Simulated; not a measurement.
## Electronic structure of Sc$_{2}$AlN$_{2}$ in real space

The calculation's input:

```
crystal:
  lattice:
    - [-1.6540710246, 1.6540710246, 6.2893584245]
    - [1.6540710246, -1.6540710246, 6.2893584245]
    - [1.6540710246, 1.6540710246, -6.2893584245]
  atoms:
    - { symbol: Sc, position: [0.6621389399, 0.6621389399, 0.0] }
    - { symbol: Sc, position: [0.3378610601, 0.3378610601, 0.0] }
    - { symbol: Al, position: [0.0, 0.0, 0.0] }
    - { symbol: "N", position: [0.8392656565, 0.8392656565, 0.0] }
    - { symbol: "N", position: [0.1607343435, 0.1607343435, 0.0] }
basis:
  ecutwfc: 420
kpoints:
  mp_grid: { grid: [14, 14, 14] }
hamiltonian:
  xc: pbe
scf:
  occupations: { method: gaussian, width: 0.1 }
output:
  forces: true
  stress: true
  eigenvalues: true
  write_density: true
  write_potential: true
  elf: true
  volumetric_format: npy
relax:
  adjacent_minimum: "off"
  f_tol: 0.01
  max_steps: 30
  cell: { stress_tol: 0.1, fix: [volume] }
```

Launched as:

```sh
dft run input.yaml --threads 1 --pin off --max-ram 2560MiB --backend cpu --events-out ev --progress --plain --runs-dir out
```

Below, planes, directions and counts refer to the conventional cell (a = 3.31 Å, b = 3.31 Å, c = 12.58 Å, α = 90.00°, β = 90.00°, γ = 90.00°).

The fields are those of the relaxed geometry.

Space group I4/mmm; a cell that goes back to a database of computed crystals (as listed there, or changed since), not necessarily the ambient phase; a generated structure, not necessarily the stable one; changed on purpose from its base cell (volume × 1.10, shape and atoms relaxed); computed pressure about −12 GPa in this cell; computed without spin polarisation.

Method: DFT PBE, scalar-relativistic, plane waves, PAW.

In a PAW calculation such maps are meaningful between the atoms, not at the nuclei.

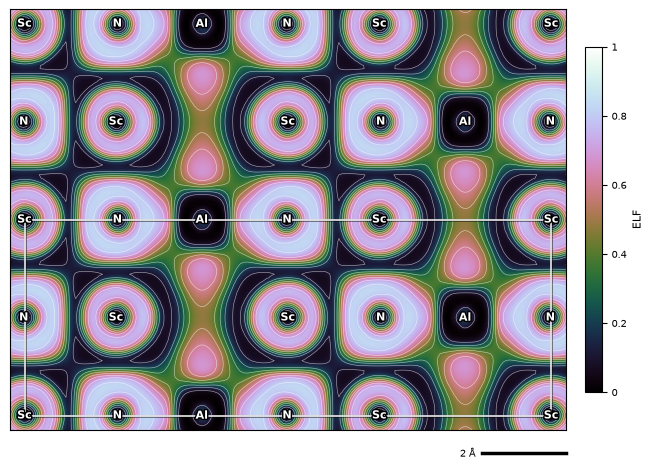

Figure 1. Electron localisation function on the (11̄0) plane of the conventional cell.

Question: Interpret the plot.

Answer: The section cuts through Sc, Al and N sites.
Al–N (2.03 Å): the ELF peaks at about 0.85 in the valence shell of N, 0.7 Å from its nucleus, and is about 0.75 at the midpoint.
Sc–N (2.21 Å): the ELF peaks at about 0.80 in the valence shell of N, 0.7 Å from its nucleus, and is about 0.20 at the midpoint; no localised pair shows between them.
Sc–N (2.34 Å): the ELF peaks at about 0.85 in the valence shell of N, 0.7 Å from its nucleus, and is about 0.15 at the midpoint; no shared electron pair shows on this line.
The features right at Sc lie inside the PAW spheres, where the map follows smoothed inner orbitals and isn't to be read closely.

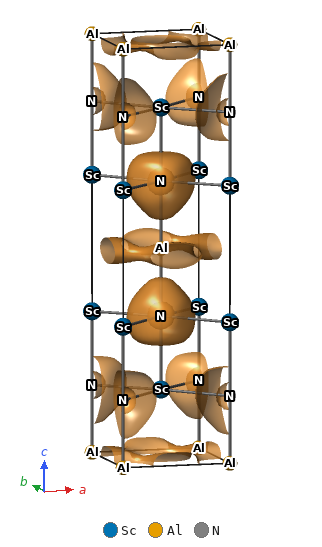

Figure 2. Isosurface of the electron localisation function at 0.65 (orange), seen slightly off an axis. Core shells and regions of very low density are left out. Sticks mark near contacts.

Question: Identify the bonds, lone pairs and shells in this picture.

Answer: The ELF exceeds this value in four regions on N in which the atom's valence shell and bonds are merged and sheets that run through the cell in two directions, counted in one cell of 10 atoms. Any copies at cell faces, edges or corners count once.

Question: Does the calculation make it a metal, or give it a gap?

Answer: It is gapless in this calculation (a metal or semimetal).

The PBE fixed-volume relaxation behind this (5 atoms in its input) took 1.8 min of wall time on one thread of Intel Xeon at 2.7 GHz, with a peak memory of 0.64 GiB. The host was shared with other jobs. The program was a development build.
